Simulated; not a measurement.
# Geometry relaxation, with input and output: Mo (part 1 of 2)

Mo (P6₃/mmc, 2 atoms in the cell), computed with DFT, PBE, PAW with the program's default frozen-core files, scalar-relativistic, no spin polarisation.

Its volume is 0.88 times that of the source entry. It belongs to a series of runs on one base structure; here: shape and atoms relaxed at 0.88 of the volume.

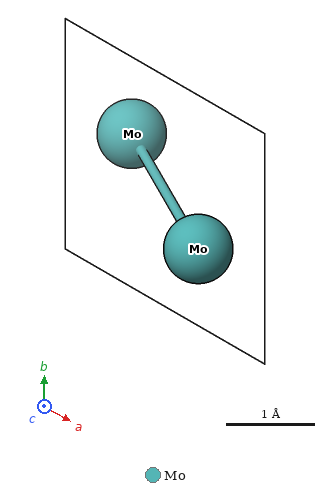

The input geometry (ball-and-stick view of the cell of the calculation, along the c axis). Near neighbours in the crystal (not all of them lie inside the picture): Mo has 12 Mo at 2.64 to 2.80 Å.

Summary

- outcome: converged
- space group (tolerance 0.01 Å): P6₃/mmc (194)
- electrons treated: 28
- free energy: −9910.7763 eV
- Fermi energy: 23.243 eV
- pressure: 38.81 GPa
- final volume: 28.36 Å³
- largest force (length of the vector) at the end: under 0.001 eV/Å
- final cell: a = 2.662 Å, b = 2.662 Å, c = 4.621 Å, α = 90.00°, β = 90.00°, γ = 120.00°
- hardware: 1 thread of Arm Neoverse V1, 24 GiB of memory available, shared host
- wall time: 16 s
- peak memory: 0.34 GiB

Notes

The cell is under a pressure of 39 GPa at this level, so it is not at its volume of zero pressure.

Input file
```yaml
crystal:
  lattice:
    - [2.6430082734, 0.0, 0.0]
    - [-1.3215041367, 2.2889123072, 0.0]
    - [0.0, 0.0, 4.6878080023]
  atoms:
    - { symbol: Mo, position: [0.3333333333, 0.6666666667, 0.25] }
    - { symbol: Mo, position: [0.6666666667, 0.3333333333, 0.75] }
kpoints:
  mp_grid: { grid: [15, 15, 8] }
scf:
  occupations: { method: fermi_dirac, width: 0.08 }
hamiltonian:
  xc: pbe
  pseudopotentials: { kind: paw }
output:
  forces: true
  stress: true
  write_density: true
  write_potential: true
  elf: true
  volumetric_format: npy
relax:
  f_tol: 0.005
  max_steps: 30
  cell: { stress_tol: 0.06, fix: [volume] }
```

Command:
```bash
dft run input.yaml --threads 1 --pin off --max-ram 2048MiB --backend cpu --events-out ev --progress --plain --runs-dir out
```

The program's output
```
Engine: dft, aarch64-unknown-linux-gnu
Pseudopotentials: kind: paw
Pseudopotential: Mo, paw, valence charge 14, recommended cutoff 420 eV (normal), Mo.paw
Functional definition: PBE
  parameter kappa = 0.804
  parameter beta = 0.06672455060314922
  exchange = pbe_x(kappa = kappa, mu = beta*pi^2/3)
  correlation = pbe_c(beta = beta)
Crystal: 2 atoms, lattice volume = 28.359 Å³
Basis set: ecut = 420 eV, 549 PW (Γ), exchange–correlation on 36×36×64 points (8 copies of the dense FFT grid, shifted against one another)
Bands: 18, of which v1, the nominal top of the filled ones, is band 14 counted from 1 (13 counted from 0)
Symmetry: 24 space group operations
Space group: P63/mmc (ITA 194), of the structure as read, at distance tolerance 3.0e-5 Å
k-points: 135 of 1800
Non-local potential: Mo, projectors of the file, l = 0: 3, l = 1: 2, l = 2: 2, l = 3: 1
PAW form: soft (Blöchl's): semilocal exchange-correlation on the pseudo side does not see the compensation charge
PAW one-centre angular grid: Mo, 590 points (default); XC on 64 Gauss nodes
Initial density: superposition of atomic densities (neutral atoms: chi_scale 0, normalization atom), corrected by the library's trained network
Initial wavefunctions: pseudopotential atomic-orbital guess
Functional: x = pbe(κ = 0.804, μ = 0.2195149727645171), c = pbe(β = 0.06672455060314922)
SCF iter   1: F=—  HF=-9910.770125 eV  |F-HF|=—  |Δ(HF+E_count)|=         —  Δρ=7.19e-3  dr2=1.01e-2  ethr=1.77e-3  ⟨swp⟩=5.1  Hψ=10904  notcnv=0
preconditioner: auto → none  [metal: Δε(μ)=0.018 eV  Ē_g=5.049 eV  σ=0.080 eV  W_gap=0.06  n_scr=4 (ndim 8)  ℏωp=24.2 eV  f_vac=0.000  D(μ)=2.33/eV (n_scr^D=34)  sad-step TF]
SCF iter   2: F=—  HF=-9910.768577 eV  |F-HF|=—  |Δ(HF+E_count)|=   1.55e-3  Δρ=4.43e-3  dr2=4.00e-3  ethr=3.61e-5  ⟨swp⟩=1.2  Hψ=3559  notcnv=0
SCF iter   3: F=—  HF=-9910.767895 eV  |F-HF|=—  |Δ(HF+E_count)|=   6.81e-4  Δρ=3.61e-4  dr2=1.81e-5  ethr=1.43e-5  ⟨swp⟩=2.1  Hψ=3393  notcnv=0
SCF iter   4: F=—  HF=-9910.767933 eV  |F-HF|=—  |Δ(HF+E_count)|=   3.74e-5  Δρ=1.71e-4  dr2=7.01e-6  ethr=6.46e-8  ⟨swp⟩=2.0  Hψ=4407  notcnv=0
iter 5 did not close the SCF: its close was put off for the readings that it lacked (scf_convergence_deferred on its scf_iter line)
SCF iter   5: F=-9910.767930 eV  HF=-9910.767930 eV  |F-HF|=5.83e-9  |Δ(HF+E_count)|=   3.06e-6  Δρ=2.04e-5  dr2=4.67e-8  ethr=2.50e-8  ⟨swp⟩=2.0  Hψ=4025  notcnv=0
SCF iter   6: F=-9910.767930 eV  HF=-9910.767930 eV  |F-HF|=5.82e-10  |Δ(HF+E_count)|=   1.15e-8  Δρ=4.37e-6  dr2=2.88e-9  ethr=1.67e-10  ⟨swp⟩=5.0  Hψ=14025  notcnv=0
SCF 1 converged in 6 iterations: F = -9910.767930 eV  dr2 = 2.88e-9
  greatest PAW one-centre occupation: 0.999 electrons in one spin orbital (limit 2), on the Mo atom at site 1 (counted from 0), in its partial waves of l = 0
relax step   1: F+E_penalty+E_count = -9910.76792961 eV  Δ(F+E_penalty+E_count) = +0.000e0 eV  max|allowed force component| = 2.197e-17 eV/Å  Δτ_max = 0.0000 Å  P = +39.576 GPa  Ω = 28.359 Å³  fix = [volume]  reactions: volume +39.576 GPa  (6 SCF iters, dr2 threshold 1.00e-7 eV, accepted)
Initial density: handed on by an earlier stage of this run
Initial wavefunctions: those handed on with the density
iter 1 solved again at ethr=1.41e-5 eV; its pass at ethr=3.10e-3 eV (dr2=3.96e-3 eV) is discarded
SCF iter   1: F=—  HF=-9910.776908 eV  |F-HF|=—  |Δ(HF+E_count)|=         —  Δρ=4.88e-3  dr2=4.04e-3  ethr=1.41e-5  ⟨swp⟩=1.2  Hψ=14334  notcnv=0
preconditioner: auto → none  [metal: Δε(μ)=0.014 eV  Ē_g=5.035 eV  σ=0.080 eV  W_gap=0.04  n_scr=8 (ndim 8)  ℏωp=24.2 eV  f_vac=0.000  D(μ)=2.61/eV (n_scr^D=34)]
SCF iter   2: F=—  HF=-9910.775760 eV  |F-HF|=—  |Δ(HF+E_count)|=   1.15e-3  Δρ=1.86e-3  dr2=3.46e-4  ethr=1.41e-5  ⟨swp⟩=2.3  Hψ=3475  notcnv=0
SCF iter   3: F=—  HF=-9910.775726 eV  |F-HF|=—  |Δ(HF+E_count)|=   3.38e-5  Δρ=4.55e-4  dr2=1.61e-5  ethr=1.23e-6  ⟨swp⟩=1.0  Hψ=2432  notcnv=0
SCF iter   4: F=—  HF=-9910.775748 eV  |F-HF|=—  |Δ(HF+E_count)|=   2.23e-5  Δρ=1.74e-5  dr2=2.32e-8  ethr=5.74e-8  ⟨swp⟩=1.0  Hψ=2430  notcnv=0
iter 5 did not close the SCF: its close was put off for the readings that it lacked (scf_convergence_deferred on its scf_iter line)
SCF iter   5: F=-9910.775748 eV  HF=-9910.775748 eV  |F-HF|=8.95e-10  |Δ(HF+E_count)|=   1.69e-8  Δρ=3.56e-6  dr2=1.97e-9  ethr=8.29e-11  ⟨swp⟩=2.0  Hψ=4376  notcnv=0
SCF iter   6: F=-9910.775748 eV  HF=-9910.775748 eV  |F-HF|=0.00e0  |Δ(HF+E_count)|=  3.42e-10  Δρ=8.38e-7  dr2=5.90e-11  ethr=7.05e-12  ⟨swp⟩=3.7  Hψ=12297  notcnv=0
SCF 2 converged in 6 iterations: F = -9910.775748 eV  dr2 = 5.90e-11
relax step   2: F+E_penalty+E_count = -9910.77574811 eV  Δ(F+E_penalty+E_count) = -7.819e-3 eV  max|allowed force component| = 1.156e-18 eV/Å  Δτ_max = 0.0000 Å  P = +38.594 GPa  Ω = 28.359 Å³  energy of the carried Pulay correction = -8.030e-6 eV  fix = [volume]  reactions: volume +38.594 GPa  (6 SCF iters, dr2 threshold 2.00e-7 eV, accepted)
iter 1 solved again at ethr=2.41e-7 eV; its pass at ethr=3.10e-3 eV (dr2=6.76e-5 eV) is discarded
SCF iter   1: F=—  HF=-9910.776275 eV  |F-HF|=—  |Δ(HF+E_count)|=         —  Δρ=8.77e-4  dr2=1.21e-4  ethr=2.41e-7  ⟨swp⟩=2.7  Hψ=14018  notcnv=0
eigensolver tolerance schedule calibrated: the retry pair's looser diagonalisation under-reported the residual by θ = 0.44 (0.11/decade); ethr = c·dr2/N_el runs at the constant in force after the calibration composes with the one it found (an armed cap, an earlier calibration), c = 8.6e-2
preconditioner: auto → none  [metal: Δε(μ)=0.009 eV  Ē_g=5.040 eV  σ=0.080 eV  W_gap=0.03  n_scr=2 (ndim 8)  ℏωp=24.2 eV  f_vac=0.000  D(μ)=2.53/eV (n_scr^D=34)]
SCF iter   2: F=—  HF=-9910.776264 eV  |F-HF|=—  |Δ(HF+E_count)|=   1.05e-5  Δρ=3.47e-4  dr2=1.14e-5  ethr=2.41e-7  ⟨swp⟩=2.7  Hψ=3986  notcnv=0
SCF iter   3: F=—  HF=-9910.776263 eV  |F-HF|=—  |Δ(HF+E_count)|=   1.09e-6  Δρ=8.20e-5  dr2=5.17e-7  ethr=3.48e-8  ⟨swp⟩=1.0  Hψ=2455  notcnv=0
iter 4 did not close the SCF: its close was put off for the readings that it lacked (scf_convergence_deferred on its scf_iter line)
SCF iter   4: F=-9910.776263 eV  HF=-9910.776263 eV  |F-HF|=5.82e-11  |Δ(HF+E_count)|=   2.36e-8  Δρ=3.00e-6  dr2=9.61e-10  ethr=1.58e-9  ⟨swp⟩=1.1  Hψ=2512  notcnv=0
iter 5 did not close the SCF: its close was put off for the readings that it lacked (scf_convergence_deferred on its scf_iter line)
SCF iter   5: F=-9910.776263 eV  HF=-9910.776263 eV  |F-HF|=6.00e-11  |Δ(HF+E_count)|=  2.29e-10  Δρ=7.80e-7  dr2=1.03e-10  ethr=2.95e-12  ⟨swp⟩=2.0  Hψ=4406  notcnv=0
SCF iter   6: F=-9910.776263 eV  HF=-9910.776263 eV  |F-HF|=1.82e-12  |Δ(HF+E_count)|=  2.36e-11  Δρ=2.07e-7  dr2=2.73e-12  ethr=1.00e-12  ⟨swp⟩=3.6  Hψ=10893  notcnv=0
SCF 3 converged in 6 iterations: F = -9910.776263 eV  dr2 = 2.73e-12
relax step   3: F+E_penalty+E_count = -9910.77626297 eV  Δ(F+E_penalty+E_count) = -5.149e-4 eV  max|allowed force component| = 9.252e-18 eV/Å  Δτ_max = 0.0000 Å  P = +38.754 GPa  Ω = 28.359 Å³  energy of the carried Pulay correction = -6.675e-6 eV  fix = [volume]  reactions: volume +38.754 GPa  (6 SCF iters, dr2 threshold 2.00e-7 eV, accepted)
iter 1 solved again at ethr=3.23e-8 eV; its pass at ethr=3.10e-3 eV (dr2=9.04e-6 eV) is discarded
SCF iter   1: F=—  HF=-9910.776280 eV  |F-HF|=—  |Δ(HF+E_count)|=         —  Δρ=3.20e-4  dr2=1.67e-5  ethr=3.23e-8  ⟨swp⟩=2.8  Hψ=13818  notcnv=0
preconditioner: auto → none  [metal: Δε(μ)=0.013 eV  Ē_g=5.041 eV  σ=0.080 eV  W_gap=0.04  n_scr=4 (ndim 8)  ℏωp=24.2 eV  f_vac=0.000  D(μ)=2.50/eV (n_scr^D=34)]
SCF iter   2: F=—  HF=-9910.776299 eV  |F-HF|=—  |Δ(HF+E_count)|=   1.86e-5  Δρ=1.25e-4  dr2=1.50e-6  ethr=3.23e-8  ⟨swp⟩=2.7  Hψ=4029  notcnv=0
iter 3 did not close the SCF: its close was put off for the readings that it lacked (scf_convergence_deferred on its scf_iter line)
SCF iter   3: F=-9910.776299 eV  HF=-9910.776299 eV  |F-HF|=3.40e-9  |Δ(HF+E_count)|=   1.45e-7  Δρ=3.01e-5  dr2=6.98e-8  ethr=5.37e-9  ⟨swp⟩=1.0  Hψ=2438  notcnv=0
iter 4 did not close the SCF: its close was put off for the readings that it lacked (scf_convergence_deferred on its scf_iter line)
SCF iter   4: F=-9910.776299 eV  HF=-9910.776299 eV  |F-HF|=1.64e-11  |Δ(HF+E_count)|=   4.00e-9  Δρ=1.16e-6  dr2=1.59e-10  ethr=2.49e-10  ⟨swp⟩=1.0  Hψ=2430  notcnv=0
iter 5 did not close the SCF: its close was put off for the readings that it lacked (scf_convergence_deferred on its scf_iter line)
SCF iter   5: F=-9910.776299 eV  HF=-9910.776299 eV  |F-HF|=1.09e-11  |Δ(HF+E_count)|=  5.28e-11  Δρ=3.27e-7  dr2=1.83e-11  ethr=1.00e-12  ⟨swp⟩=2.4  Hψ=4474  notcnv=0
SCF iter   6: F=-9910.776299 eV  HF=-9910.776299 eV  |F-HF|=3.64e-12  |Δ(HF+E_count)|=  7.28e-12  Δρ=8.01e-8  dr2=3.95e-13  ethr=1.00e-12  ⟨swp⟩=4.0  Hψ=10108  notcnv=0
SCF 4 converged in 6 iterations: F = -9910.776299 eV  dr2 = 3.95e-13
relax step   4: F+E_penalty+E_count = -9910.77629851 eV  Δ(F+E_penalty+E_count) = -3.555e-5 eV  max|allowed force component| = 2.776e-17 eV/Å  Δτ_max = 0.0000 Å  P = +38.814 GPa  Ω = 28.359 Å³  energy of the carried Pulay correction = -6.168e-6 eV  fix = [volume]  reactions: volume +38.814 GPa  (6 SCF iters, dr2 threshold 1.63e-7 eV, accepted)
Initial wavefunctions: pseudopotential atomic-orbital guess (no wavefunctions were taken with the density)
iter 1 solved again at ethr=4.73e-8 eV; its pass at ethr=3.10e-3 eV (dr2=1.33e-5 eV) is discarded
SCF iter   1: F=—  HF=-9910.776281 eV  |F-HF|=—  |Δ(HF+E_count)|=         —  Δρ=4.14e-5  dr2=6.75e-8  ethr=4.73e-8  ⟨swp⟩=3.4  Hψ=17637  notcnv=0
SCF iter   2: F=—  HF=-9910.776304 eV  |F-HF|=—  |Δ(HF+E_count)|=   2.29e-5  Δρ=1.90e-5  dr2=1.24e-8  ethr=2.41e-10  ⟨swp⟩=2.4  Hψ=4179  notcnv=0
SCF iter   3: F=—  HF=-9910.776304 eV  |F-HF|=—  |Δ(HF+E_count)|=   1.31e-8  Δρ=2.38e-6  dr2=2.18e-10  ethr=4.42e-11  ⟨swp⟩=2.8  Hψ=4117  notcnv=0
iter 4 did not close the SCF: its close was put off for the readings that it lacked (scf_convergence_deferred on its scf_iter line)
SCF iter   4: F=-9910.776304 eV  HF=-9910.776304 eV  |F-HF|=5.46e-12  |Δ(HF+E_count)|=  3.46e-10  Δρ=3.55e-7  dr2=8.66e-12  ethr=1.00e-12  ⟨swp⟩=2.8  Hψ=4266  notcnv=0
iter 5 did not close the SCF: its close was put off for the readings that it lacked (scf_convergence_deferred on its scf_iter line)
SCF iter   5: F=-9910.776304 eV  HF=-9910.776304 eV  |F-HF|=3.64e-12  |Δ(HF+E_count)|=  1.09e-11  Δρ=5.28e-8  dr2=5.85e-13  ethr=1.00e-12  ⟨swp⟩=1.0  Hψ=2430  notcnv=0
iter 6 did not close the SCF: its close was put off for the readings that it lacked (scf_convergence_deferred on its scf_iter line)
SCF iter   6: F=-9910.776304 eV  HF=-9910.776304 eV  |F-HF|=5.46e-12  |Δ(HF+E_count)|=  5.46e-12  Δρ=1.02e-8  dr2=1.37e-14  ethr=1.00e-12  ⟨swp⟩=1.0  Hψ=2430  notcnv=0
iter 7 did not close the SCF: its close was put off for the readings that it lacked (scf_convergence_deferred on its scf_iter line)
SCF iter   7: F=-9910.776304 eV  HF=-9910.776304 eV  |F-HF|=9.09e-12  |Δ(HF+E_count)|=  7.28e-12  Δρ=3.10e-9  dr2=2.56e-15  ethr=1.00e-12  ⟨swp⟩=1.0  Hψ=2430  notcnv=0
SCF iter   8: F=-9910.776304 eV  HF=-9910.776304 eV  |F-HF|=0.00e0  |Δ(HF+E_count)|=  5.46e-12  Δρ=6.30e-10  dr2=8.85e-17  ethr=1.00e-12  ⟨swp⟩=2.0  Hψ=6895  notcnv=0
SCF 5 converged in 8 iterations: F = -9910.776304 eV  dr2 = 8.85e-17
relax step   5: F+E_penalty+E_count = -9910.77630365 eV  Δ(F+E_penalty+E_count) = -5.135e-6 eV  max|allowed force component| = 2.486e-17 eV/Å  Δτ_max = 0.0000 Å  P = +38.812 GPa  Ω = 28.359 Å³  fix = [volume]  reactions: volume +38.812 GPa  stress off target by 3.54e-2 GPa on what of the cell is left free  SCF on the basis re-selected at this cell (its energy is not comparable with the rows above)  (8 SCF iters)
```

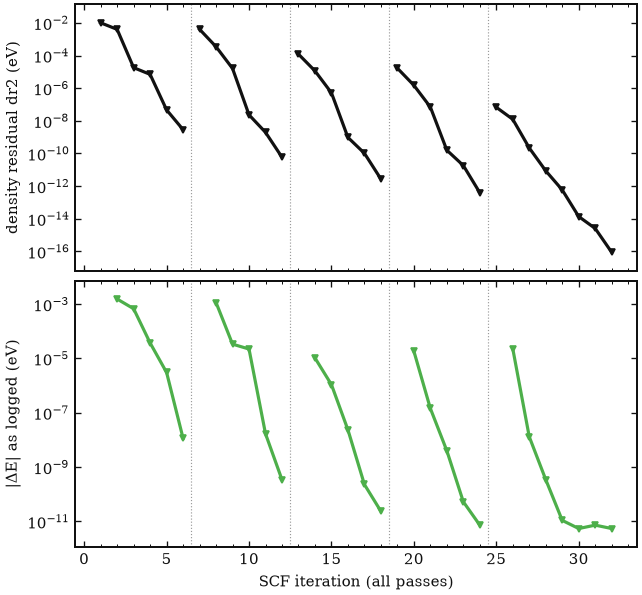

Convergence of the self-consistent field: density residual dr2 and size of the energy change against the SCF iteration. The dotted lines part the SCF passes of the relaxation: geometry steps, rejected trials and re-solves on a re-selected basis. The 5 passes take 6 to 8 iterations each, 32 in all.
